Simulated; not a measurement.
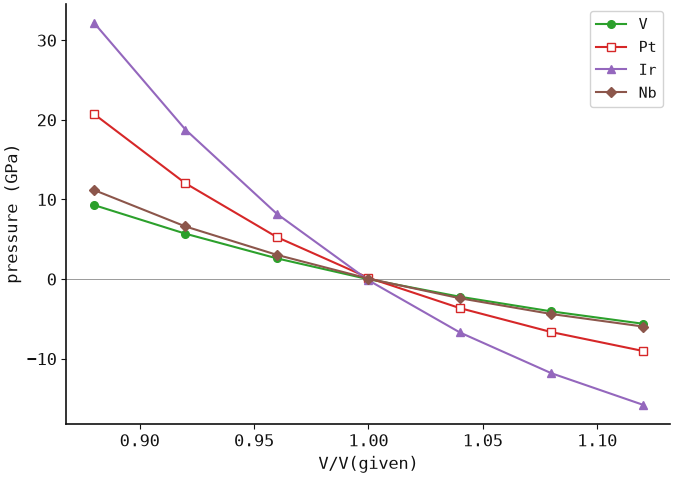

Method: plane-wave DFT, scalar-relativistic PAW made under PBE with cores redone for the functional, no dispersion; the given relaxed cell is scaled uniformly, energy at zero smearing counts from the unscaled cell, pressure at the given Fermi-Dirac smearing is positive in compression. Level: PBE, spin-polarised.

- wave cutoff: 420 eV
- smearing width: 0.05 eV

**Figure.** Pressure against V/V(given), with one curve for each element, for Ir, Nb, Pt and V (all in space group Fd-3m (No. 227)).

Settings that differ: V: k mesh 11×11×11; Pt: k mesh 11×11×11; Ir: k mesh 11×11×11; Nb: k mesh 10×10×10; V(given) differs: V 20.44 Å³/atom, Pt 24.07 Å³/atom, Ir 21.59 Å³/atom, Nb 25.78 Å³/atom.

The fitted equilibrium volumes, smallest first, are V 20.44, Ir 21.56, Pt 24.13, Nb 25.77 Å³/atom. The fitted bulk moduli, smallest first, are V 60, Nb 67, Pt 108, Ir 185 GPa. For V, the pressure falls from 9.30 GPa at V/V(given) 0.88 to −5.61 GPa at 1.12, and changes sign near 1.00. For Pt, the pressure falls from 20.74 GPa at V/V(given) 0.88 to −9.03 GPa at 1.12, and changes sign near 1.00. For Ir, the pressure falls from 32.20 GPa at V/V(given) 0.88 to −15.79 GPa at 1.12, and changes sign near 1.00.

Note: search for a lower magnetic state is off.

Input of one of the runs behind the figure:
```
crystal:
  lattice:
    - [0.0, 2.6682666797, 2.6682666797]
    - [2.6682666797, 0.0, 2.6682666797]
    - [2.6682666797, 2.6682666797, 0.0]
  atoms:
    - { symbol: Ir, position: [0.125, 0.125, 0.125], spin: 1.0 }
    - { symbol: Ir, position: [0.875, 0.875, 0.875], spin: 1.0 }
hamiltonian:
  xc: pbe
  pseudopotentials:
    kind: paw
    paw:
      Ir: "pseudopotentials/Ir.paw"
basis:
  ecutwfc: 420
  fft_grid_basis: typed
kpoints:
  mp_grid: { grid: [11, 11, 11], shift: [0, 0, 0] }
magnetization:
  spin_polarized: true
scf:
  occupations: { method: fermi_dirac, width: 0.05 }
  lower_state_search: "off"
output:
  stress: true
```

Command:
```bash
dft run input.yaml --threads 2 --pin off --max-ram 6144MiB --backend cpu --events-out ev --progress --plain --runs-dir out
```

Time and hardware: 28 timed runs behind this (PBE equation of state; inputs of 2 atoms) needed 2.3 to 17 s of wall time each (median 4 s), on 2 threads of various Arm Neoverse and Intel Xeon processors. The hosts were shared, and the program was a development build.
